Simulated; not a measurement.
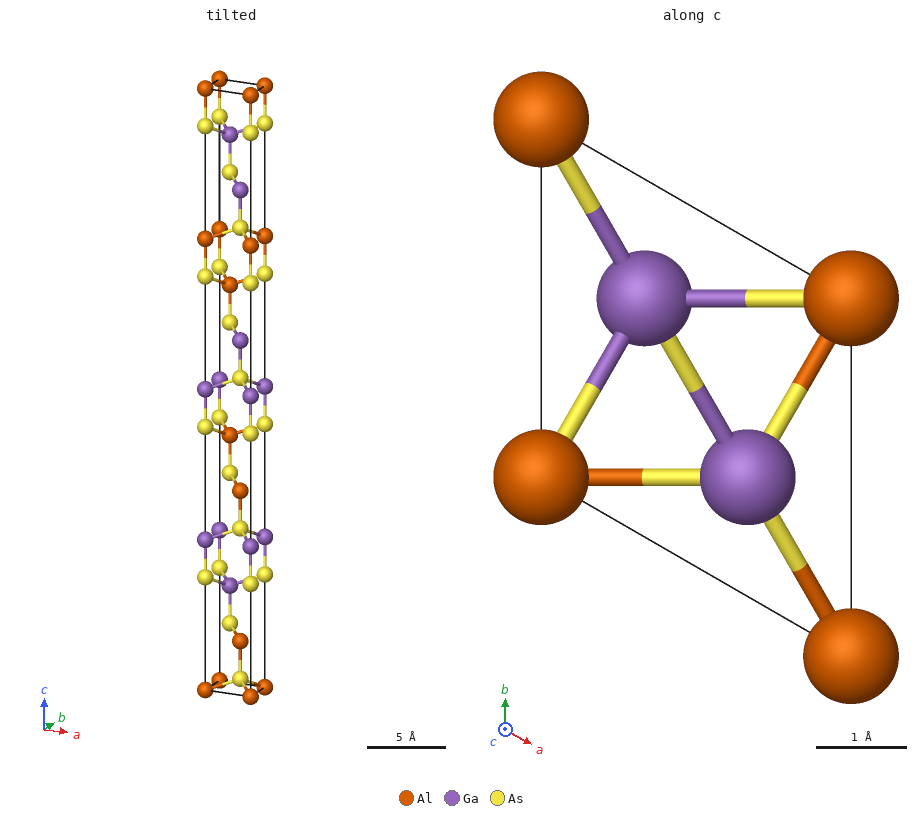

An orthographic ball-and-stick view of the structure, slightly off an axis and along the c axis. One conventional unit cell is framed, with atoms on its boundary repeated.

AlGaAs2, space group R3m (No. 160), a = 4.013 Å, b = 4.013 Å, c = 39.272 Å, α = 90.00°, β = 90.00°, γ = 120.00°. Origin of the cell: a structure type filled with these elements by a generator (whether the compound takes this form wasn't checked). Earlier steps of the study, as a rule a relaxation of our own, may have changed the cell and positions, so they can lie some per cent off the listed ones. A calculation with the program used it as input.

This one geometry was computed with an electronic-structure code (DFT, plane waves, PAW) at five levels of theory: PBE, r2SCAN, PBE0, HSE06 and PBE with spin-orbit coupling. It was relaxed beforehand with r2SCAN.

Question: Which level gives the highest pressure at this volume, and what does that say about its equilibrium volume?

Answer: Highest: PBE (2.3 GPa) and PBE with spin-orbit coupling (2.3 GPa), which points to the largest equilibrium volume. Lowest, with the smallest volume: r2SCAN (0.0 GPa) and PBE0 (0.4 GPa). Levels within 0.5 GPa of each other can't be told apart.

Question: How does the band gap change with the level of theory?

Answer: PBE with spin-orbit coupling: a gap of 0.88 eV, direct; PBE: a gap of 0.99 eV, direct; r2SCAN: a gap of 1.48 eV, direct; HSE06: a gap of 1.89 eV, direct; PBE0: a gap of 2.50 eV, direct.

Question: Collect the results in a table.

Answer:
| level | cutoff (eV) | k-mesh of the run's cell | gap (eV) | pressure (GPa) |
| --- | --- | --- | --- | --- |
| PBE | 420 | 8×8×8 | 0.99 | 2.3 |
| r2SCAN | 500 | 8×8×8 | 1.48 | 0.0 |
| PBE0 | 420 | 4×4×4 | 2.50 | 0.4 |
| HSE06 | 420 | 4×4×4 | 1.89 | 0.5 |
| PBE with spin-orbit coupling | 420 | 8×8×8 | 0.88 | 2.3 |

Gaps are taken on the k-mesh or band path of each run.

Time and hardware: 5 timed runs behind this (inputs of 8 atoms) took 21 s to 3.8 min of wall time each (median 2.2 min), on 4 threads of Arm Neoverse V2. Of these: PBE band structure, 21 s; r2SCAN single point, 33 s; PBE0 single point, 3.8 min; HSE06 single point, 3.8 min. Launch command: `dft run input.yaml --threads 4 --pin off --max-ram 6451MiB --backend cpu --events-out ev --progress --plain --runs-dir out`. The times give a sense of scale, and aren't a controlled comparison. The hosts were shared, and the program was a development build.
